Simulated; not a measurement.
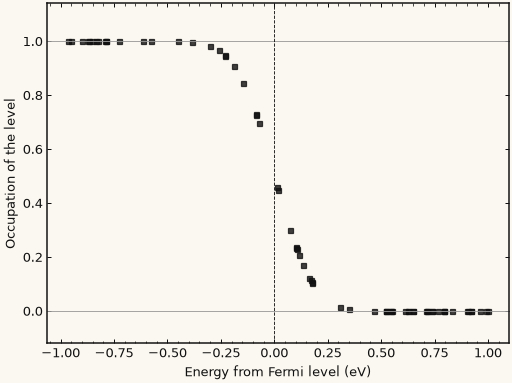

Occupations of the one-electron levels of the k mesh against their energy, from a run on NiSe2, space group R3m (No. 160), 3 atoms in the cell, 3R (MoS2) bulk type, with the program.

Q: Which smearing scheme was used (Fermi-Dirac, Gaussian, Methfessel-Paxton or cold), and about what width?

A: Gaussian smearing with a width of 0.2 eV. The occupations stay between 0 and 1 and die off fast, as an error function; the slope at the Fermi level is 1/(√π × width).

Q: Is that width safe?

A: It is wide: energies, forces and moments pick up smearing errors, and small gaps get partly filled, so it should be reduced or extrapolated to zero width.

Timing: the run behind this (3 atoms in its input) took 2.6 s (wall time) on 4 threads (processor not recorded). The program was a development build.
